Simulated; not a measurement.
NiTe₂ (space group R-3m, No. 166). Coordinates: the input geometry of an electronic-structure calculation (not necessarily at equilibrium); the starting structure was generated, so it need not be a known form of this composition.

```
CELL_PARAMETERS angstrom
3.76242 0.00000 0.00000
-1.88121 3.25835 0.00000
0.00000 0.00000 17.38953
ATOMIC_POSITIONS crystal
Ni 0.00000 0.00000 0.00000
Te 0.33333 0.66667 0.92230
Te 0.00000 0.00000 0.74436
Ni 0.66667 0.33333 0.33333
Te 0.00000 0.00000 0.25564
Te 0.66667 0.33333 0.07770
Ni 0.33333 0.66667 0.66667
Te 0.66667 0.33333 0.58897
Te 0.33333 0.66667 0.41103
```

Bonds are taken as Ni–Te below 2.9 Å; no other contact counts. Atoms with one bond or none are removed and atoms with two bonds are replaced by edges, until no such atom is left.

Derive the underlying net.

The result is a binodal (3,6)-connected, two-periodic (layers) net: Te is a 3-connected node; Ni is a 6-connected node, in the ratio 2:1. It is the kgd net, known from the layers of CdI2 (1T type). The layers lie parallel to (001).

```json
{"node": "Te", "links": "3", "point symbol": "4³", "coordination sequence": "3 12 9 24 15 36"}
{"node": "Ni", "links": "6", "point symbol": "4⁶·6⁶·8³", "coordination sequence": "6 6 18 12 30 18"}
```

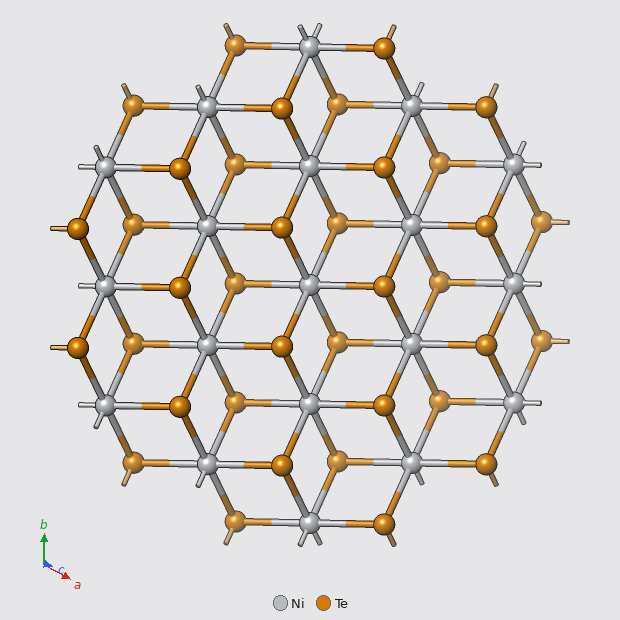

Nodes are coloured by element. One layer is drawn. Short stubs are edges that leave the cut-out.

The HSE06 single point behind this (3 atoms in its input) was stopped at its time limit after 84 s of wall time on 4 threads (processor not recorded). The command was `dft run input.yaml --threads 4 --pin off --max-ram 3686MiB --backend cpu --events-out ev --progress --plain --runs-dir out`. The program was a development build.
